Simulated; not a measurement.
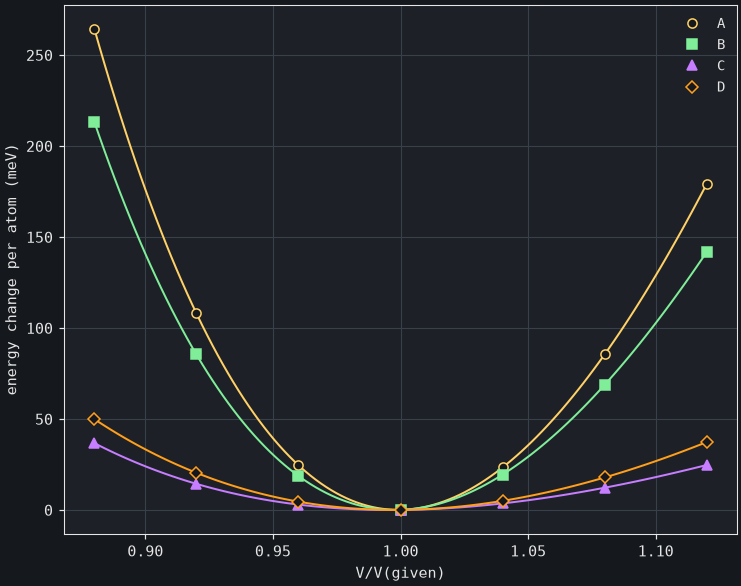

Plotted: energy change per atom against V/V(given), with one curve for each element, for Be, Ru, Tl and W (all in space group Im-3m (No. 229)). The labels are replaced by letters.

Method: plane-wave DFT, scalar-relativistic PAW made under PBE with cores redone for the functional, no dispersion; the given relaxed cell is scaled uniformly, energy at zero smearing counts from the unscaled cell, pressure at the given Fermi-Dirac smearing is positive in compression. Level: RPBE, no spin polarisation.

```
       setting   value
   wave cutoff  420 eV
smearing width  0.1 eV
```

Which letter stands for which compound?

A: W; B: Ru; C: Tl; D: Be.

Timing: 28 timed runs behind this (RPBE equation of state) took 0.58 to 1.6 s of wall time each (median 0.9 s), on 2 to 4 threads (processor not recorded). The program was a development build.
